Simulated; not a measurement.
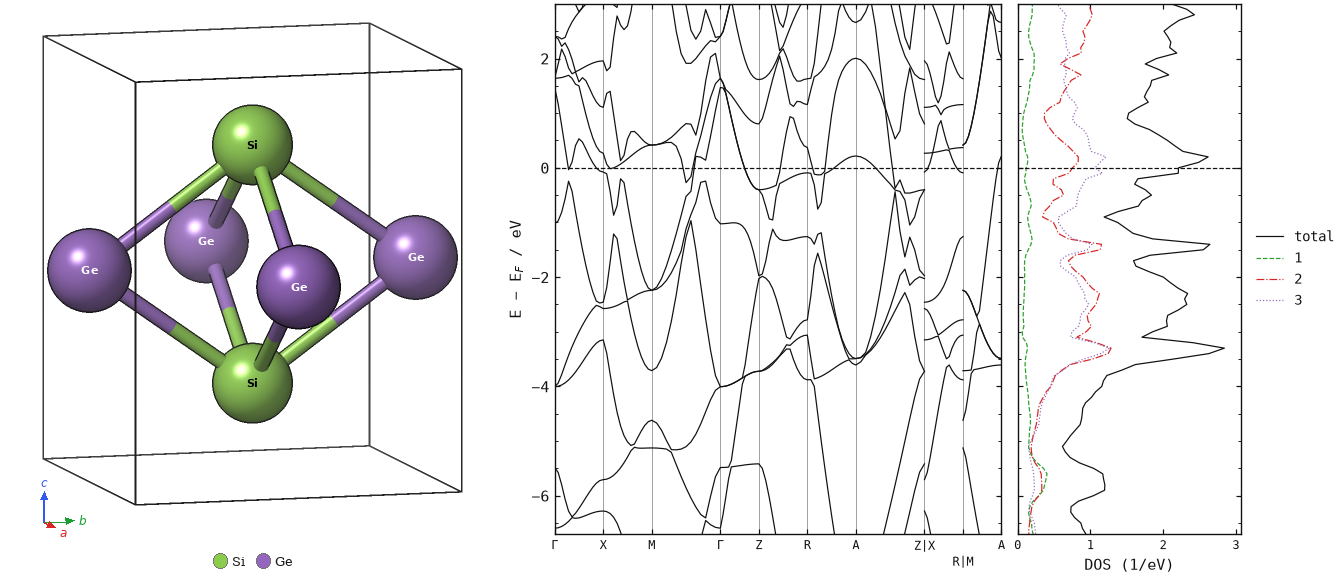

Band structure and density of states, beside the structure. Energies are counted from the Fermi level. The partial curves are projected on Löwdin-orthogonalised atomic shells.

System: SiGe, space group P4/mmm, 4 atoms in the cell.

DFT PBE, scalar-relativistic, plane waves, PAW, no spin polarisation, 10×10×10 k mesh, 420 eV cutoff.

The numbered curves are projections. Which is which? The candidates: Ge 4p, Si 3p, Si 3s.

Answer. 1 is Si 3s; 2 is Ge 4p; 3 is Si 3p.

Metal, semiconductor or insulator?

Answer. A metal: 2 bands cross the Fermi level along this path.

The structure is an invented one, so it need not be a known or stable phase.

Run time: a run of the PBE single point behind this (4 atoms in its input) needed 82 s on one thread of Arm Neoverse V1, with a peak memory of 0.59 GiB. The host was shared, and the program was a development build.
